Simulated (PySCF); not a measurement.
**Run report: FeO, charges calculation (part 1 of 2)**

System: FeO (Pm-3m, 2 atoms in the cell).
Method: Kohn-Sham DFT of a periodic cell in Gaussian orbitals, PBE, DZVP-MOLOPT-SR/GTH-PBE, spin-polarised (PySCF 2.14.0).

The structure was built on a prototype by a generator; it need not be a known phase. It belongs to a series of runs on one base structure; here: spin order = ferromagnetic start, larger moments.

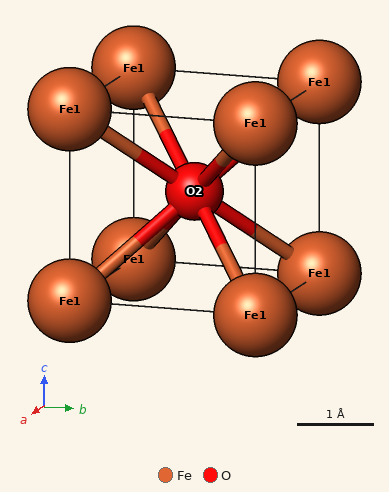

**Figure 1.** The structure (ball-and-stick view of the cell of the calculation, seen slightly off an axis; atoms are numbered from 1 in the order of the input). Near neighbours in the crystal (not all of them lie inside the picture): Fe has 8 O at 2.26 Å; O has 8 Fe at 2.26 Å.

The input:
```python
import json
import numpy as np
from pyscf.pbc import gto, scf, dft, df

cell = gto.Cell()
cell.basis = {'Fe': 'DZVP-MOLOPT-SR-GTH-q16', 'O': 'DZVP-MOLOPT-SR-GTH-q6'}
cell.pseudo = {'Fe': 'GTH-PBE-q16', 'O': 'GTH-PBE-q6'}
cell.fromfile('FeO.cif')
cell.ke_cutoff = 311  # hartree
cell.exp_to_discard = 0.02
cell.precision = 1e-08
cell.space_group_symmetry = True
cell.symmorphic = False
cell.max_memory = 5040  # MB
cell.verbose = 4
cell.build()

res = {}
kpts = cell.make_kpts([2, 2, 2], space_group_symmetry=True, time_reversal_symmetry=False)
cell.space_group_symmetry = False  # the mesh holds the operations; no search on the supercells of the integral code
mf = dft.KUKS(cell, kpts, xc='pbe')
mf = mf.multigrid_numint()
mf = mf.smearing(sigma=0.00183747, method='fermi')  # hartree
mf.conv_tol = 1e-07
mf.max_cycle = 60
mf.damp = 0.85
mf.diis_start_cycle = 12

# start: the atomic guess with the open shell of each site polarised
moments = [4.5, 0.0]
shells = ['d', 'p']
dm = mf.get_init_guess()
dm = dm[0] + dm[1]
pop = np.einsum('kij,kji->i', dm, mf.get_ovlp()).real / len(dm)
p = np.zeros(cell.nao)
for i in range(cell.natm):
    idx = [j for j, l in enumerate(cell.ao_labels(fmt=None)) if l[0] == i and l[2][-1] == shells[i]]
    p[idx] = np.clip(moments[i] / max(pop[idx].sum(), 0.1), -1, 1)
w = (p[:, None] + p) / 2
dm0 = np.array([dm * (1 + w) / 2, dm * (1 - w) / 2])

# first stage: moment held at 4 a cell, wide smearing
sigma, tol, cycles = mf.sigma, mf.conv_tol, mf.max_cycle
mf.nelec = (13 * 8, 9 * 8)
mf.fix_spin, mf.sigma, mf.conv_tol, mf.max_cycle = True, 0.01, 1e-4, 20
mf.kernel(dm0)
dm0 = mf.make_rdm1()
mf.fix_spin, mf.sigma, mf.conv_tol, mf.max_cycle = False, sigma, tol, cycles

mf.kernel(dm0)
res.update(converged=bool(mf.converged), e_tot=mf.e_tot, nelec=cell.nelectron, nao=cell.nao, mesh=list(map(int, cell.mesh)), a=cell.lattice_vectors().tolist(), coords=cell.atom_coords().tolist(),
           mo_energy=[[x.tolist() for x in s] for s in mf.mo_energy], mo_occ=[[x.tolist() for x in s] for s in mf.mo_occ])
res.update(e_free=mf.e_free, e_zero=mf.e_zero)
res.update(kpts=kpts.kpts_scaled_ibz.tolist(), weights=kpts.weights_ibz.tolist())
res['parts'] = {k: float(np.real(v)) for k, v in mf.scf_summary.items() if np.isscalar(v)}
json.dump(res, open('results.json', 'w'))
if not mf.converged:
    raise SystemExit('SCF not converged')

print('levels (eV)')
for i, kp in enumerate(res['kpts'][:40]):
    for s in (0, 1):
        print('k %7.4f %7.4f %7.4f %s ' % (*kp, 'ud'[s]), ' '.join('%.3f' % (x * 27.211386) for x in res['mo_energy'][s][i][:19]))

mf = mf.to_khf()  # unfold to the whole mesh
kpts = mf.kpts
# Mulliken populations
dm, s = np.asarray(mf.make_rdm1()), np.asarray(mf.get_ovlp())
sites = cell.aoslice_by_atom()[:, 2:]
pop = np.einsum('skij,kji->si', dm, s).real / len(kpts)
res['moments'] = [(pop[0] - pop[1])[a0:a1].sum() for a0, a1 in sites]
tot = pop[0] + pop[1]
res['mulliken'] = [cell.atom_charge(i) - tot[a0:a1].sum() for i, (a0, a1) in enumerate(sites)]
print('Mulliken charges', np.round(res['mulliken'], 5))
print('Mulliken moments', np.round(res['moments'], 5))
res['meta_lowdin'] = mf.mulliken_meta()[1].tolist()
res['done'] = True
json.dump(res, open('results.json', 'w'))
```

File FeO.cif:
```
data_FeO
_cell_length_a 2.61246963
_cell_length_b 2.61246963
_cell_length_c 2.61246963
_cell_angle_alpha 90.00000000
_cell_angle_beta 90.00000000
_cell_angle_gamma 90.00000000
_space_group_name_H-M_alt 'P1'
_space_group_name_Hall 'P 1'
_space_group_IT_number 1
loop_
_space_group_symop_operation_xyz
'x,y,z'
loop_
_atom_site_label
_atom_site_type_symbol
_atom_site_symmetry_multiplicity
_atom_site_Wyckoff_symbol
_atom_site_fract_x
_atom_site_fract_y
_atom_site_fract_z
_atom_site_occupancy
Fe1 Fe 1 a 0.0000000000 0.0000000000 0.0000000000 1
O1 O 1 a 0.5000000000 0.5000000000 0.5000000000 1
```

Machine: 4 threads of AMD EPYC (Zen 3), 189 GiB of memory available, shared host.

Launch command:
```bash
OMP_NUM_THREADS=4 python -u run.py > log
```

Output:
```
Discarded 0 diffused primitive functions, 0 contracted functions
time reversal: False
k-points in IBZ                         weights
  0:  0.000000,  0.000000,  0.000000    1/8
  1:  0.500000,  0.000000,  0.000000    3/8
  2:  0.500000,  0.500000,  0.000000    3/8
  3:  0.500000,  0.500000,  0.500000    1/8

******** <class 'pyscf.pbc.scf.smearing.SmearingKsymAdaptedKUKS'> ********
method = SmearingKsymAdaptedKUKS
initial guess = minao
damping factor = 0.85
level_shift factor = 0
DIIS = <class 'pyscf.scf.diis.CDIIS'>
diis_start_cycle = 12
diis_space = 8
diis_damp = 0
SCF conv_tol = 0.0001
SCF conv_tol_grad = None
SCF max_cycles = 20
direct_scf = True
direct_scf_tol = 1e-13

******** PBC SCF flags ********
N kpts (BZ) = 8
N kpts (IBZ) = 4
Exchange divergence treatment (exxdiv) = ewald
    madelung (= occupied orbital energy shift) = 0.2873589705121098
    Total energy shift due to Ewald probe charge = -1/2 * Nelec*madelung = -3.16094867563
DF object = <pyscf.pbc.df.fft.FFTDF object>
number of electrons per unit cell  alpha = 104 beta = 72
XC functionals = pbe
small_rho_cutoff = 0
Uniform grid, mesh = [41 41 41]
Set gradient conv threshold to 0.01
nelec by numeric integration = [13.25493738  8.75238422]
init E= -139.11719464183
    sigma = 0.01  Optimized mu_alpha = 0.973758016254  entropy = 1.21951178097
    sigma = 0.01  Optimized mu_beta  = 0.858612366349  entropy = 1.21951178097
nelec by numeric integration = [13.  9.]
    Total E(T) = -135.340353823953  Free energy = -135.352548941763  E0 = -135.346451382858
cycle= 1 E= -135.340353823953  delta_E= 3.78  |g|= 11.4  |ddm|= 6.73
    sigma = 0.01  Optimized mu_alpha = 0.76628089822  entropy = 0.748660658985
    sigma = 0.01  Optimized mu_beta  = 0.723728443418  entropy = 0.748660658985
nelec by numeric integration = [13.  9.]
    Total E(T) = -138.853002242978  Free energy = -138.860488849568  E0 = -138.856745546273
cycle= 2 E= -138.853002242978  delta_E= -3.51  |g|= 4.53  |ddm|= 4.69
    sigma = 0.01  Optimized mu_alpha = 0.67270008733  entropy = 0.656261702883
    sigma = 0.01  Optimized mu_beta  = 0.65522259073  entropy = 0.656261702883
nelec by numeric integration = [13.  9.]
    Total E(T) = -139.403249022388  Free energy = -139.409811639417  E0 = -139.406530330902
cycle= 3 E= -139.403249022388  delta_E= -0.55  |g|= 1.98  |ddm|= 2.39
    sigma = 0.01  Optimized mu_alpha = 0.645143763828  entropy = 0.646909008007
    sigma = 0.01  Optimized mu_beta  = 0.613821736941  entropy = 0.646909008007
nelec by numeric integration = [13.  9.]
    Total E(T) = -139.513703211455  Free energy = -139.520172301535  E0 = -139.516937756495
cycle= 4 E= -139.513703211455  delta_E= -0.11  |g|= 0.85  |ddm|= 0.564
    sigma = 0.01  Optimized mu_alpha = 0.634695984615  entropy = 0.693137163014
    sigma = 0.01  Optimized mu_beta  = 0.594671026529  entropy = 0.693137163014
nelec by numeric integration = [13.  9.]
    Total E(T) = -139.536962598674  Free energy = -139.543893970304  E0 = -139.540428284489
cycle= 5 E= -139.536962598674  delta_E= -0.0233  |g|= 0.34  |ddm|= 0.348
    sigma = 0.01  Optimized mu_alpha = 0.628815806438  entropy = 0.727439927041
    sigma = 0.01  Optimized mu_beta  = 0.587205604946  entropy = 0.727439927041
nelec by numeric integration = [13.  9.]
    Total E(T) = -139.541243973427  Free energy = -139.548518372697  E0 = -139.544881173062
cycle= 6 E= -139.541243973427  delta_E= -0.00428  |g|= 0.169  |ddm|= 0.214
    sigma = 0.01  Optimized mu_alpha = 0.624766940332  entropy = 0.728822908886
    sigma = 0.01  Optimized mu_beta  = 0.583482812097  entropy = 0.728822908886
nelec by numeric integration = [13.  9.]
    Total E(T) = -139.54249624496  Free energy = -139.549784474049  E0 = -139.546140359504
cycle= 7 E= -139.54249624496  delta_E= -0.00125  |g|= 0.119  |ddm|= 0.152
    sigma = 0.01  Optimized mu_alpha = 0.621937893033  entropy = 0.719121318687
    sigma = 0.01  Optimized mu_beta  = 0.581260126193  entropy = 0.719121318687
nelec by numeric integration = [13.  9.]
    Total E(T) = -139.543207062561  Free energy = -139.550398275748  E0 = -139.546802669155
cycle= 8 E= -139.543207062561  delta_E= -0.000711  |g|= 0.0931  |ddm|= 0.116
    sigma = 0.01  Optimized mu_alpha = 0.619956490198  entropy = 0.708563254098
    sigma = 0.01  Optimized mu_beta  = 0.579868549947  entropy = 0.708563254098
nelec by numeric integration = [13.  9.]
    Total E(T) = -139.543671439347  Free energy = -139.550757071888  E0 = -139.547214255618
cycle= 9 E= -139.543671439347  delta_E= -0.000464  |g|= 0.0759  |ddm|= 0.0901
    sigma = 0.01  Optimized mu_alpha = 0.618548770805  entropy = 0.699398319931
    sigma = 0.01  Optimized mu_beta  = 0.579000477225  entropy = 0.699398319931
nelec by numeric integration = [13.  9.]
    Total E(T) = -139.543992863989  Free energy = -139.550986847188  E0 = -139.547489855588
cycle= 10 E= -139.543992863989  delta_E= -0.000321  |g|= 0.0641  |ddm|= 0.0708
    sigma = 0.01  Optimized mu_alpha = 0.617528933692  entropy = 0.691831297533
    sigma = 0.01  Optimized mu_beta  = 0.578473133667  entropy = 0.691831297533
nelec by numeric integration = [13.  9.]
    Total E(T) = -139.544226437014  Free energy = -139.551144749989  E0 = -139.547685593501
cycle= 11 E= -139.544226437014  delta_E= -0.000234  |g|= 0.0554  |ddm|= 0.0566
    sigma = 0.01  Optimized mu_alpha = 0.612676165784  entropy = 0.651827749093
    sigma = 0.01  Optimized mu_beta  = 0.576580597621  entropy = 0.651827749093
nelec by numeric integration = [13.  9.]
    Total E(T) = -139.545061016852  Free energy = -139.551579294343  E0 = -139.548320155598
cycle= 12 E= -139.545061016852  delta_E= -0.000835  |g|= 0.0286  |ddm|= 0.298
    sigma = 0.01  Optimized mu_alpha = 0.615475459613  entropy = 0.662187119599
    sigma = 0.01  Optimized mu_beta  = 0.580711387748  entropy = 0.662187119599
nelec by numeric integration = [13.  9.]
    Total E(T) = -139.544964319435  Free energy = -139.551586190631  E0 = -139.548275255033
cycle= 13 E= -139.544964319435  delta_E= 9.67e-05  |g|= 0.0315  |ddm|= 0.0588
    sigma = 0.01  Optimized mu_alpha = 0.613568015838  entropy = 0.651246560934
    sigma = 0.01  Optimized mu_beta  = 0.57880750719  entropy = 0.651246560934
nelec by numeric integration = [13.  9.]
    Total E(T) = -139.545132946612  Free energy = -139.551645412221  E0 = -139.548389179417
cycle= 14 E= -139.545132946612  delta_E= -0.000169  |g|= 0.00374  |ddm|= 0.0652
    sigma = 0.01  Optimized mu_alpha = 0.613640771429  entropy = 0.658594059856
    sigma = 0.01  Optimized mu_beta  = 0.579078416587  entropy = 0.658594059856
nelec by numeric integration = [13.  9.]
    Total E(T) = -139.545054030761  Free energy = -139.55163997136  E0 = -139.54834700106
cycle= 15 E= -139.545054030761  delta_E= 7.89e-05  |g|= 0.0143  |ddm|= 0.0135
    sigma = 0.01  Optimized mu_alpha = 0.613595453146  entropy = 0.653488870449
    sigma = 0.01  Optimized mu_beta  = 0.579113391552  entropy = 0.653488870449
nelec by numeric integration = [13.  9.]
    Total E(T) = -139.545112274775  Free energy = -139.55164716348  E0 = -139.548379719128
cycle= 16 E= -139.545112274775  delta_E= -5.82e-05  |g|= 0.00208  |ddm|= 0.00557
    sigma = 0.01  Optimized mu_alpha = 0.613560794001  entropy = 0.648854743458
    sigma = 0.01  Optimized mu_beta  = 0.579130443802  entropy = 0.648854743458
nelec by numeric integration = [13.  9.]
    Total E(T) = -139.545155617133  Free energy = -139.551644164567  E0 = -139.54839989085
Extra cycle  E= -139.545155617133  delta_E= -4.33e-05  |g|= 0.00933  |ddm|= 0.00519
converged SCF energy = -139.545155617133

******** <class 'pyscf.pbc.scf.smearing.SmearingKsymAdaptedKUKS'> ********
method = SmearingKsymAdaptedKUKS
initial guess = minao
damping factor = 0.85
level_shift factor = 0
DIIS = <class 'pyscf.scf.diis.CDIIS'>
diis_start_cycle = 12
diis_space = 8
diis_damp = 0
SCF conv_tol = 1e-07
SCF conv_tol_grad = None
SCF max_cycles = 60
direct_scf = True
direct_scf_tol = 1e-13
```
